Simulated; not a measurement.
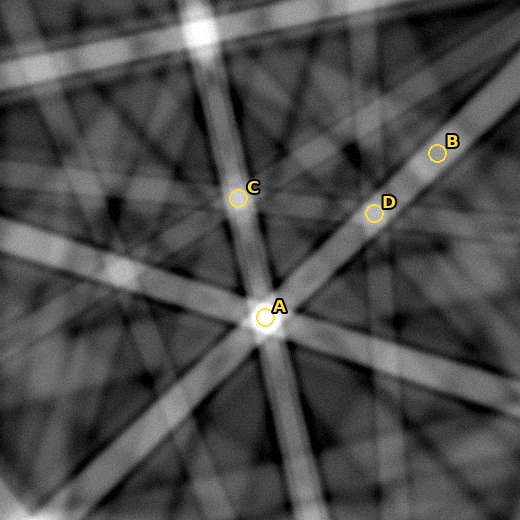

Simulated Kikuchi (electron backscatter) pattern at 10 kV: kinematic bands of width 2θ(Bragg) in gnomonic projection, seen from the camera side; the frame spans ±31° from its centre. Crystal: Mo, space group P4/mmm (No. 123), a = 5.633 Å, c = 2.898 Å. Structure: coordinates from a relaxation with DFT PBE, scalar-relativistic, plane waves, PAW; the starting structure was generated, so it need not be a known form of this composition.

```
Mo
1.0
     5.63339    0.00000    0.00000
     0.00000    5.63339    0.00000
     0.00000    0.00000    2.89837
Mo
5
Direct
  0.27532 0.27532 0.50000
  0.27532 0.72468 0.50000
  0.72468 0.27532 0.50000
  0.72468 0.72468 0.50000
  0.00000 0.00000 0.00000
```

Pole A is [112] and pole B is [312].

> Index the poles C and D.

C is [111], 16.0° from A and 25.2° from B. D is [212], 19.5° from A and 10.1° from B.

> Which band joins A and B, and how wide is it?

It comes from the planes common to both zones. The strongest order is 0 2 -1 with d = 2.020 Å, so the band is 2θ = 3.5° wide (λ = 0.1220 Å). Other orders of the same planes (0 4 -2) lie on the same centre line with other widths.

Time and hardware: the PBE cell relaxation behind this (5 atoms in its input) needed 1.9 min (wall time) on one thread (processor not recorded). The program was a development build.
